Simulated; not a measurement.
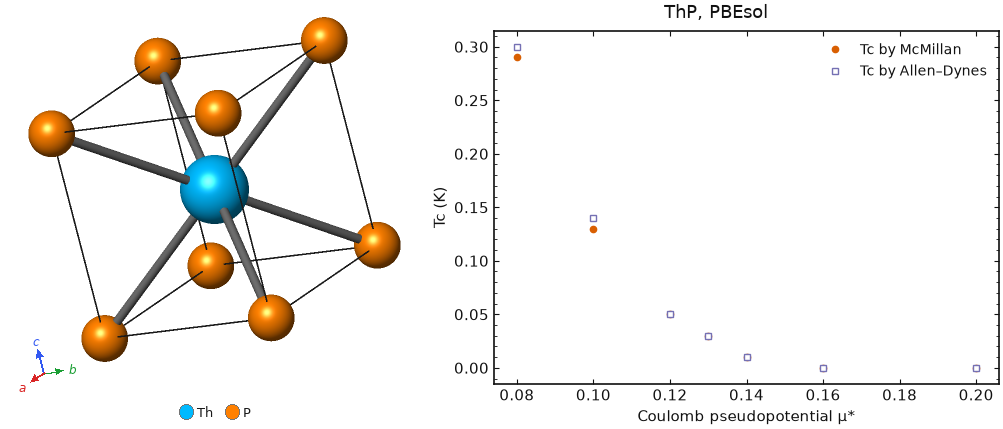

Plotted: Tc by McMillan and Tc by Allen–Dynes against Coulomb pseudopotential μ* for ThP, space group Fm-3m (No. 225) (cell built by us, not taken from a database). The cell is drawn beside the plot.

Cell as given: a = 4.102 Å, b = 4.102 Å, c = 4.102 Å, α = 60.00°, β = 60.00°, γ = 60.00°; 2 atoms.

Calculation: plane-wave density functional theory, PAW datasets, Methfessel-Paxton smearing 0.2 eV: electron-phonon coupling from a displaced supercell and closed forms of the transition temperature against the Coulomb pseudopotential; spin fluctuations left out. Level: PBEsol, no spin polarisation.

| setting | value |
| --- | --- |
| PAW set | soft_2 |
| wave cutoff | 420 eV |
| k mesh | 10×10×10 |
| supercell | (2, 2, 2) |
| fine mesh | 20×20×20 |

**Read off the course of the Tc by McMillan.**

It falls from 0.29 K at Coulomb pseudopotential μ* 0.08 to 0.00 K at 0.20.

**Read off the course of the Tc by Allen–Dynes.**

It falls from 0.30 K at Coulomb pseudopotential μ* 0.08 to 0.00 K at 0.20.

Limits of the calculation: no spin-orbit coupling, which matters for these elements; not converged in the fine mesh; small supercell, couplings not converged in it.

The computed values:

| Coulomb pseudopotential μ* | Tc by McMillan (K) | Tc by Allen–Dynes (K) |
| --- | --- | --- |
| 0.08 | 0.29 | 0.30 |
| 0.10 | 0.13 | 0.14 |
| 0.12 | 0.05 | 0.05 |
| 0.13 | 0.03 | 0.03 |
| 0.14 | 0.01 | 0.01 |
| 0.16 | 0.00 | 0.00 |
| 0.20 | 0.00 | 0.00 |

Cost: the PBEsol phonon run behind this took 39 s on 8 threads of Intel Xeon Platinum 8488C (Sapphire Rapids), with a peak memory of 2.2 GiB. Launch command: `dft run input.yaml --threads 8 --pin off --max-ram 15360MiB --backend cpu --events-out ev --progress --plain --runs-dir out`. The host was shared, and the program was a development build.
